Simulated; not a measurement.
```cif
data_structure
_symmetry_space_group_name_H-M 'P 1'
_symmetry_Int_Tables_number 1
_cell_length_a 5.0382
_cell_length_b 3.1250
_cell_length_c 5.4104
_cell_angle_alpha 90.000
_cell_angle_beta 90.035
_cell_angle_gamma 90.000
_cell_volume 85.18
loop_
_atom_site_label
_atom_site_type_symbol
_atom_site_fract_x
_atom_site_fract_y
_atom_site_fract_z
_atom_site_occupancy
Al1 Al 0.99695 0.00000 0.66837 1
Al2 Al 0.99728 0.50000 0.16509 1
Al3 Al 0.49770 0.50000 0.83273 1
Ga1 Ga 0.49846 0.00000 0.33380 1
N1 N 0.37453 0.00000 0.67414 1
N2 N 0.37254 0.50000 0.15932 1
N3 N 0.87528 0.50000 0.83287 1
N4 N 0.88725 0.00000 0.33368 1
```

Space group Pm; started from the ordered alloy on wurtzite lattice prototype, which need not be the ambient phase.

All numbers below come from DFT, PBE0, plane waves, PAW.

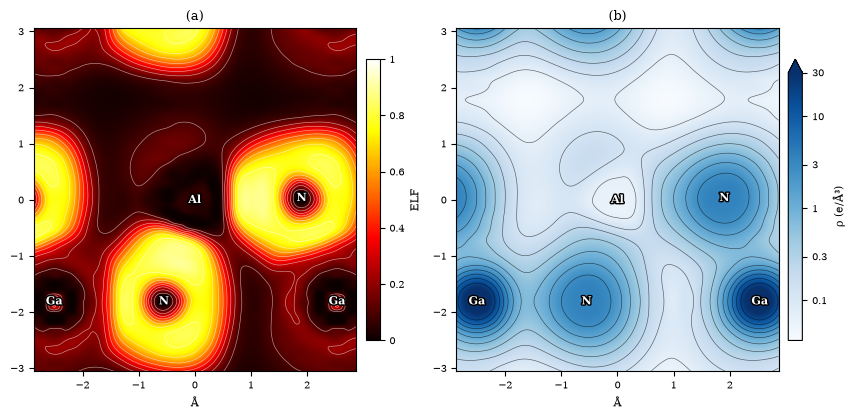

Al3GaN4. (a) ELF; (b) valence electron density on the (010) plane of the conventional cell.

Core electrons are frozen (PAW), and the valence fields are smoothed inside the atomic spheres.

> What does the map show?

Atoms in the plane: Al, Ga and N. Al–N (1.90 Å): the density is about 0.68 e/Å³ at the midpoint; the ELF peaks at about 0.90 between the atoms; a polar covalent bond. Ga–N (1.96 Å): ρ is about 0.74 e/Å³ halfway; the ELF peaks at about 0.85 in the valence shell of N, 0.7 Å from its nucleus, and is about 0.45 at the midpoint. Between the atoms the lowest density in this plane is 0.04 e/Å³.

Run time: the PBE0 single point behind this (8 atoms in its input) took 1.8 min of wall time on 4 threads of Arm Neoverse V2, with a peak memory of 2.5 GiB. The command was `dft run input.yaml --threads 4 --pin off --max-ram 6451MiB --backend cpu --events-out ev --progress --plain --runs-dir out`. The host was shared, so the time is rough. The program was a development build.
